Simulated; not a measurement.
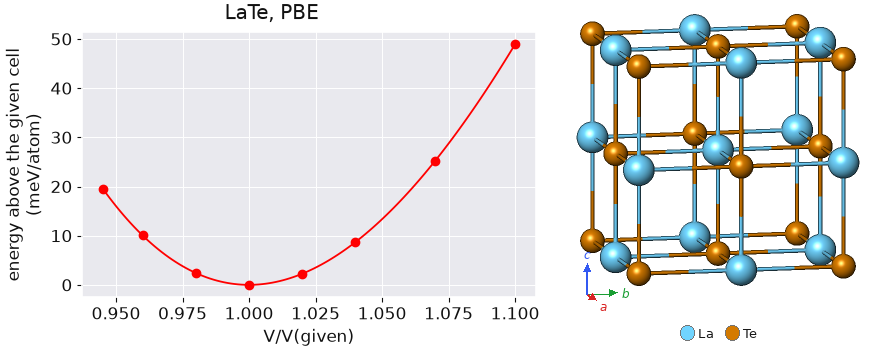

The figure shows the energy above the given cell against V/V(given) for LaTe, space group Fm-3m (No. 225) (cell built by us, not taken from a database). The conventional cell is drawn beside the plot.

Starting cell:
```
La Te
1.0
     0.00000    3.24365    3.24365
     3.24365    0.00000    3.24365
     3.24365    3.24365    0.00000
La Te
1 1
Direct
  0.50000 0.50000 0.50000
  0.00000 0.00000 0.00000
```

Method: plane-wave density functional theory, PAW datasets, Gaussian smearing 0.05 eV: equation of state, the given cell scaled in volume with shape and atoms relaxed at each volume (as far as symmetry leaves them free); third-order Birch-Murnaghan fit. Level: PBE, no spin polarisation.

```
    setting     value
    PAW set    soft_2
wave cutoff    420 eV
     k mesh  10×10×10
```

V(given) is 34.13 Å³/atom.

This calculation gives: equilibrium volume 34.13 Å³/atom and bulk modulus 54.8 GPa.

Now Te is replaced by S on all its sites, which gives LaS in the same structure. How do these quantities change?

The equilibrium volume falls from 34.13 to 25.44 Å³/atom (−25 %) and the bulk modulus rises from 54.8 to 80.2 GPa (+46 %).

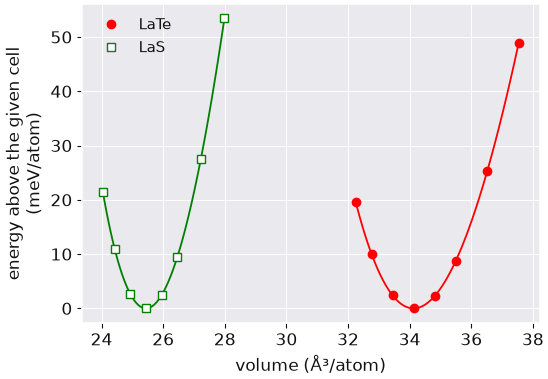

The two results together.

V0 and the bulk modulus come from third-order Birch–Murnaghan fits.

Cost: 16 of the runs behind this (PBE single point; inputs of 2 atoms) needed 1.9 to 20 s of wall time each (median 3.3 s), on 2 threads of Arm Neoverse N1. Launch command: `dft run input.yaml --threads 2 --pin off --max-ram 3072MiB --backend cpu --events-out ev --progress --plain --runs-dir out`. The hosts were shared with other jobs. The program was a development build.
